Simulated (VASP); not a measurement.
System: Ho.

```yaml
crystal:
  lattice:
    - [3.96607, 0.00000, 0.00000]
    - [0.00000, 3.96607, 0.00000]
    - [0.00000, 0.00000, 3.96607]
  atoms:
    - { symbol: Ho, position: [0.00000, 0.00000, 0.00000] }
    - { symbol: Ho, position: [0.50000, 0.50000, 0.50000] }
```

Space group Im-3m; a generated structure, not necessarily the stable one; computed pressure about 3 GPa in this cell; spin-polarised.

All numbers below come from Kohn-Sham DFT of a periodic cell, PBE, VASP PAW PBE potentials, recommended (VASP 6.6.1).

### What will maps of the valence pseudo-density and spin density show?

Ho–Ho (3.43 Å): the density is about 0.09 e/Å³ at the midpoint.
The spin density sits on Ho: +3.6 μB (×2) in one cell of 2 atoms: parallel moments, as they must be, since the calculation's own cell holds one magnetic site. The cell of the calculation (1 atoms) carries 3.7 μB of net spin moment.

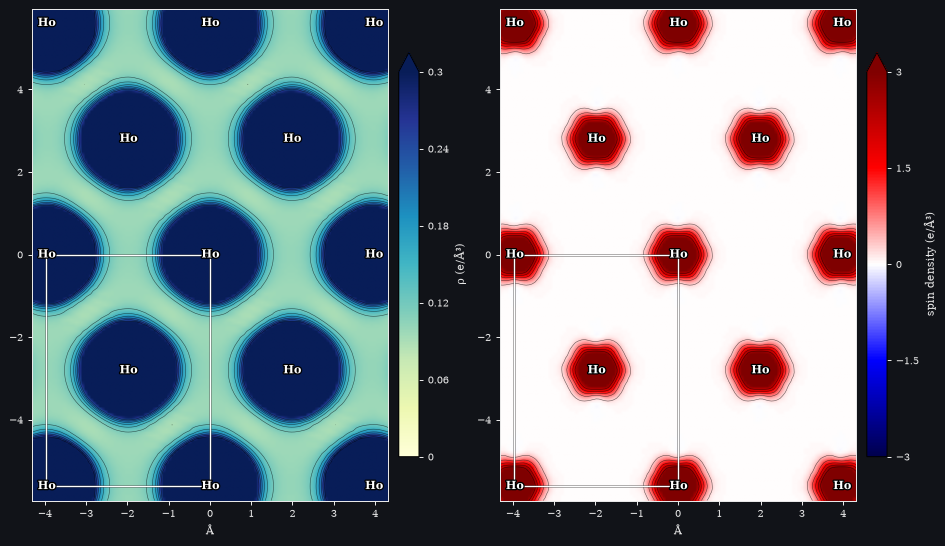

Computed valence pseudo-density and spin density on the (011̄) plane of the conventional cell, in this order. 

Time and hardware: the PBE single point behind this needed 94 s of wall time on one MPI rank of Intel Xeon Platinum 8488C (Sapphire Rapids). Launch command: `mpirun -np 1 vasp_std > vasp.out`. The host was shared with other jobs, which can slow a run.
